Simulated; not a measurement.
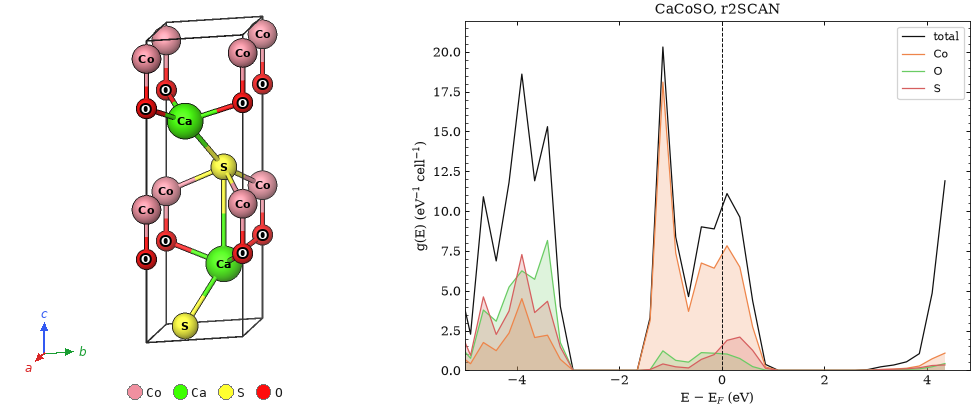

Write a caption that states what the plot shows.

Density of states of CaCoSO, space group P6_3mc, 8 atoms in the cell, beside the structure. Computed with an electronic-structure code: DFT with r2SCAN, PAW plane waves, no spin polarisation, 10×10×3 k mesh, 500 eV cutoff, Fermi-Dirac smearing of 0.1 eV. Energies are counted from the Fermi level. The partial curves are projected on Löwdin-orthogonalised atomic shells; they sum to less than the total at higher energies, where shells without a projector contribute.

It is a metal. The density of states at the Fermi level is about 10 per eV and cell (mean within 0.25 eV), or 1.2 per atom. By projected weight, the states within 0.3 eV of the Fermi level are Co (75 %) and S (15 %).

The run has no spin polarisation, so a magnetic state may lie lower. The structure was built from a prototype or by substitution, so it need not be a known phase. The atoms aren't at rest in this cell (largest force 1.8 eV/Å), so the relaxed material can differ. The cell is at −10 GPa in this functional.

The run behind this (8 atoms in its input) took 1.9 min on one thread (processor not recorded). The program was a development build.
